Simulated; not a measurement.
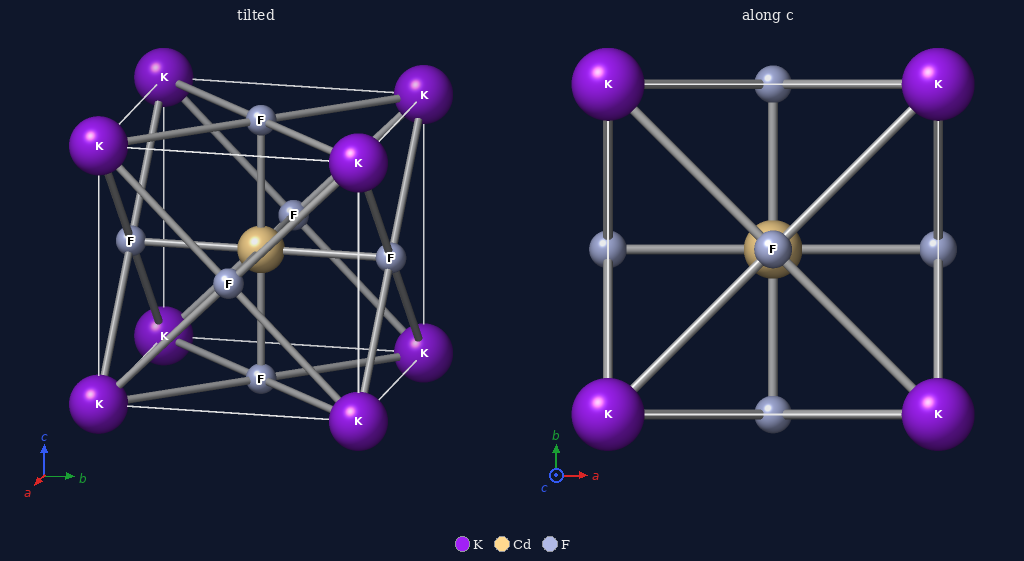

This ball-and-stick model is shown slightly off an axis and along the c axis. Thin lines show the conventional unit cell, with boundary atoms drawn in all their periodic places.

KCdF$_{3}$, cubic perovskite, space group Pm-3m (No. 221), a = 4.386 Å, b = 4.386 Å, c = 4.386 Å, α = 90.00°, β = 90.00°, γ = 90.00°. The structure comes from a structure type filled with these elements by a generator (whether the compound takes this form wasn't checked). Earlier steps of the study may have refined or changed the cell and positions. It went into a calculation with the program.

This one geometry was computed with an electronic-structure code (DFT, plane waves, PAW) at three levels of theory: r2SCAN, HSE06 and PBE. It was relaxed beforehand with r2SCAN.

Question: Which level gives the highest pressure at this volume, and what does that say about its equilibrium volume?

Answer: Highest: PBE (3.1 GPa), which points to the largest equilibrium volume. Lowest, with the smallest volume: r2SCAN (0.0 GPa). Levels within 0.5 GPa of each other can't be told apart.

Question: How does the band gap change with the level of theory?

Answer: PBE: a gap of 3.12 eV, indirect; r2SCAN: a gap of 3.84 eV, indirect; HSE06: a gap of 5.11 eV, indirect.

Question: Collect the results in a table.

Answer:
| level | cutoff (eV) | k-mesh of the run's cell | gap (eV) | pressure (GPa) |
| --- | --- | --- | --- | --- |
| r2SCAN | 500 | 6×6×6 | 3.84 | 0.0 |
| HSE06 | 420 | 4×4×4 | 5.11 | 1.2 |
| PBE | 420 | 6×6×6 | 3.12 | 3.1 |

Gaps are taken on the k-mesh or band path of each run.

Wall times with 5 atoms in the input: PBE single point, 8.9 s; r2SCAN single point, 19 s; HSE06 single point, 4.5 min. They ran on 2 threads (processor not recorded). The times give a sense of scale, and aren't a controlled comparison. The program was a development build.
